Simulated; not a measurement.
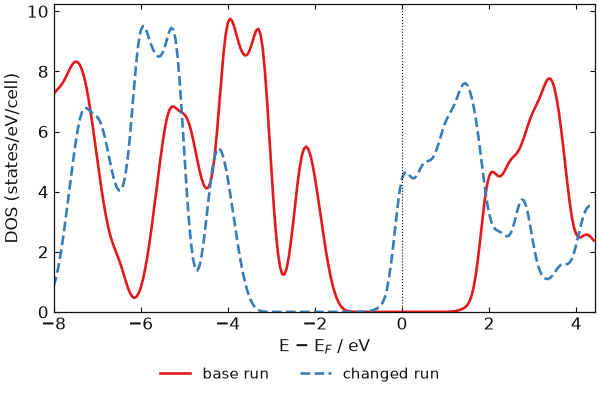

Densities of states of two runs on PbSeO3, space group P2_1/m (No. 11), 10 atoms in the cell, each from its own Fermi level, built from the levels of each run's k mesh with Gaussians 0.4 eV wide, which blur the band edges.

Base run: DFT with PBE, PAW plane waves, no spin polarisation, 4×4×3 k mesh, 420 eV cutoff, Fermi-Dirac smearing of 0.1 eV.

The second run changes total_charge from the default to -1.

> What does the change do to the electronic structure?

The base run has a gap of 3.11 eV on its mesh; the changed run has no gap on its mesh. The added electron puts the Fermi level into the conduction band.

On the base run: The structure was built from a prototype or by substitution, so it need not be a known phase. The atoms aren't at rest in this cell (largest force 12.0 eV/Å), so the relaxed material can differ. Spin-orbit coupling is left out, which matters for Pb.

Cost: of two timed runs behind this (inputs of 10 atoms), the shorter took 17 s of wall time and the longer 18 s, on one thread of Arm Neoverse V1. The hosts were shared with other jobs. The program was a development build.
